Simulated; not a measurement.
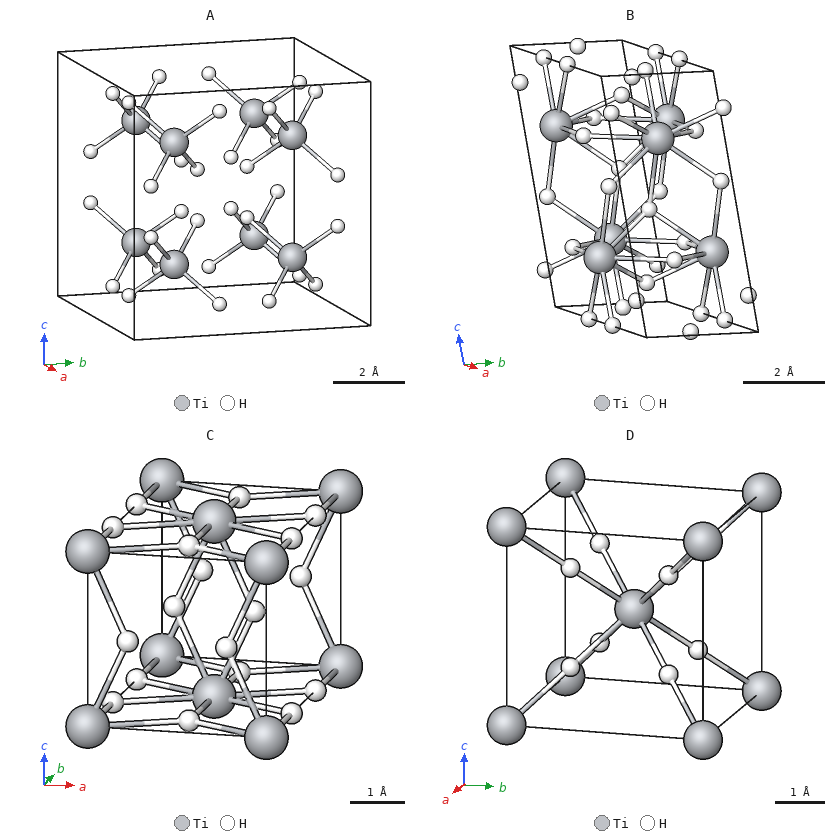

Four structures of TiH4, each relaxed to rest (conventional cells in solid outline, small ones repeated, each panel with its own scale). Method: DFT PBE, scalar-relativistic, plane waves, PAW, without spin polarisation.

Question: Give the type and space group of each panel.

Answer: A: 40 atoms a cell on a face-centred cubic lattice, Fm-3m; B: 20 atoms a cell on a base-centred monoclinic lattice, C2/m; C: 10 atoms a cell on a base-centred orthorhombic lattice, Cmmm; D: 10 atoms a cell on a body-centred cubic lattice, Im-3m.

Question: Rank them by energy, lowest first.

Answer: B, then C (+103 meV/atom), D (+302 meV/atom) and A (+806 meV/atom), energies at zero smearing.

Question: Collect the results in a table.

Answer:
| panel | structure | E − E(lowest) (meV/atom) | volume (Å³/atom) | gap (eV) |
| --- | --- | --- | --- | --- |
| B | C2/m | 0 | 6.0 | metal |
| C | Cmmm | 103 | 6.4 | metal |
| D | Im-3m | 302 | 7.8 | metal |
| A | Fm-3m | 806 | 8.7 | metal |

Some of these may be structure types tried for this composition rather than known phases, and the most stable form need not be among them. Gaps are taken on the k-mesh, the band path or extra points of each run.

Wall time of the runs: PBE cell relaxation (3 runs, 5 to 10 atoms), 8.6 s to 2.5 min each on one thread of Arm Neoverse V2; PBE single point (10 atoms), 65 s on one thread of Intel Xeon Platinum 8375C (Ice Lake). Each time covers all that its run computed. The hosts were shared, and the program was a development build.
